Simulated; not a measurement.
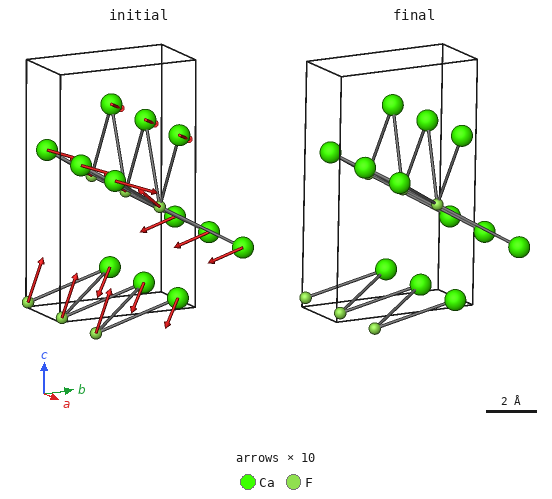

The structure of crystalline Ca$_{2}$F (built on the AlB2 type) (coarse preliminary run) before (left) and after (right) a relaxation, at one scale. The red arrows give the displacements (the part carried along by the change of the cell is left out), 10 times their true length.

A ball-and-stick model of the cell of the calculation, repeated 3 × 1 × 1 with one cell outlined, seen slightly off an axis.

Computed with an electronic-structure code, DFT r2SCAN, scalar-relativistic, plane waves, PAW. (plane-wave cutoff 500 eV; k-point mesh 8 × 4 × 4; occupations gaussian; smearing width 0.1 eV; no spin polarisation; cell and atoms relaxed; force threshold 0.015 eV/Å; at most 120 steps)

What changed between the two?

Answer. The run was cut off at its time limit before the relaxation converged, so the last structure is only a point on the way. The atom that moves furthest relative to the cell is an F atom (0.20 Å along [1 1 2]). By element the largest moves are F 0.20 Å, Ca 0.18 Å. The volume changes by −0.3 %, with a 3.464 → 3.475 Å (+0.3 %), b 5.845 → 5.872 Å (+0.4 %), c 10.131 → 10.043 Å (−0.9 %), α 88.2° → 86.2°, β 89.7° → 89.5°, γ 88.6° → 87.9°. Near-neighbour distances that change, for instance: Ca–F 3.520 → 3.219 Å, Ca–F 3.575 → 3.273 Å, Ca–F 3.602 → 3.315 Å, Ca–F 3.622 → 3.426 Å. The space group stays P1 (No. 1). After 1 geometry step the energy has fallen by 109 meV per atom. Largest force component: 0.45 eV/Å at the start, 0.92 eV/Å at the end. The pressure goes from −0.14 to −0.50 GPa. Cost: 5.6 min on 1 thread of Arm Neoverse V1, on a shared host, peak memory 0.93 GiB.

Limits of the set-up: without a dispersion correction the spacing of layers or molecules that only dispersion holds together is unreliable.
